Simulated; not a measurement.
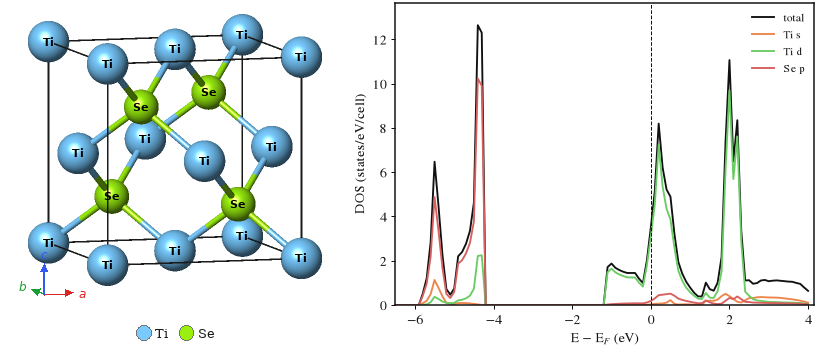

Density of states of zincblende TiSe, space group F-43m, 2 atoms in the primitive cell (cubic a = 6.206 Å), beside the structure. r2SCAN, Ti d U = 5 eV, built-in PAW, no spin polarisation, no spin-orbit coupling, 8×8×8 k mesh in the self-consistent step, 500 eV cutoff, Fermi-Dirac smearing of 0.05 eV. Energies are counted from the Fermi level. The partial curves are projected on Löwdin-orthogonalised atomic shells.

It is a metal. The density of states is about 3.5 per eV and cell at the Fermi level (mean within 0.1 eV) and changes fast nearby: within 0.3 eV it runs from 0.99 to 8.2 per eV and cell. Over the range shown, the centre of the Ti d weight lies 0.5 eV above the Fermi level, and about 24 % of the shell is filled.

The density of states comes from the program's own step for it, whose mesh and broadening can differ from those of the self-consistent step. U without spin polarisation on a metal has little footing. Spin-orbit coupling is left out, which matters for Se. The PAW data sets were made with another functional. With so many states at the Fermi level a magnetic or distorted state may lie lower. The cell is at −7 GPa in this functional. The cell was built from a pattern and not relaxed, so its bond lengths can be off.

Run time: the run behind this (2 atoms in its input) took 18 s of wall time on 2 threads of Arm Neoverse V1, with a peak memory of 0.59 GiB. The command was `dft run input.yaml --threads 2 --pin off --max-ram 5632MiB --backend cpu --events-out ev --progress --plain --runs-dir out`. The host was shared, so the time is rough. The program was a development build.
